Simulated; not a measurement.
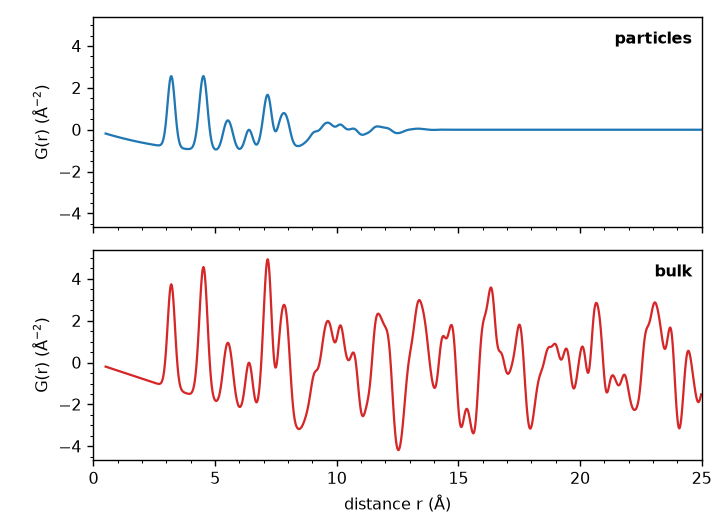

Simulated X-ray pair distribution function, G(r) = R(r)/r − 4πρ₀r, summed over the atomic distances of the structure with each pair weighted by the product of the atomic numbers (X-ray weights at Q = 0); every distance is a Gaussian of σ = 0.15 Å, for spherical particles of Te with the bulk structure: the bulk G(r) is multiplied by the envelope of a sphere of diameter D, 1 − 3r/2D + r³/2D³, with no surface relaxation. The number density is 0.0306 atoms per Å³. It is based on coordinates from a relaxation with the program, DFT, PAW plane waves, pbe; the starting structure was generated, so it need not be a known form of this composition.

Q: How large are the particles?

A: About 15 Å (1.5 nm): the signal is half of the bulk amplitude at r ≈ 5.2 Å and vanishes at r = D, fading from view somewhat earlier.

Q: Roughly how many atoms does one particle hold?

A: About 54 (number density 0.0306 Å⁻³ times πD³/6).

Run time: the run behind this (4 atoms in its input) needed 6.2 min (wall time) on 2 threads of AMD EPYC 7R43 (Zen 3). The host was shared with other jobs. The program was a development build.
